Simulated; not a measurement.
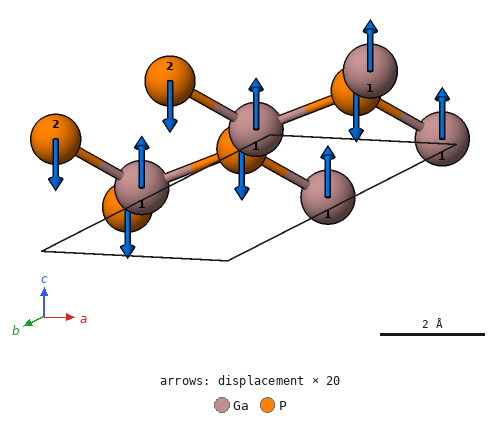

A relaxation of a slab of composition GaP. The starting structure is drawn; blue arrows show the displacements (the part carried along by the change of the cell is left out), magnified 20 times.

A ball-and-stick model of the 1 × 2 repeat of the cell, outlined in the plane, without the vacuum, seen from a free direction.

Method: DFT PBEsol, scalar-relativistic, plane waves, PAW. Settings: plane-wave cutoff 420 eV; k-point mesh 12 × 12 × 1; occupations gaussian; smearing width 0.02 eV; no spin polarisation; cell and atoms relaxed; force threshold 0.005 eV/Å; at most 80 steps.

### What happened in the run?

After 5 accepted moves (7 points after the start) the energy has fallen by 0.280 eV per cell of the calculation. The largest force component goes from 0.4 to 0.00016 eV/Å. The SCF was repeated twice at an unchanged geometry on a basis and grid sized afresh for the cell, which shifted the energy by 2.6 meV per cell of the calculation at most. The largest moves relative to the cell and the layer's centre, 0.055 Å, are those of Ga1 and P2. Ga1 goes along the normal (+c). By element the largest moves are Ga 0.055 Å, P 0.055 Å. In the plane the drawn cell goes a 3.637 → 3.858 Å (+6.1 %), b 7.274 → 7.716 Å (+6.1 %). Near-neighbour distances that change, for instance: Ga1–P2 2.153 → 2.257 Å. Among the angles between lasting bonds that change: P2–Ga1–P2 115.3° → 117.5°, Ga1–P2–Ga1 115.3° → 117.5°. The program noted that it reset the height of the cell. Cost: 13 s on 4 threads of Intel(R) Xeon(R) 6975P-C (Granite Rapids), with other jobs on the host, peak memory 0.62 GiB.
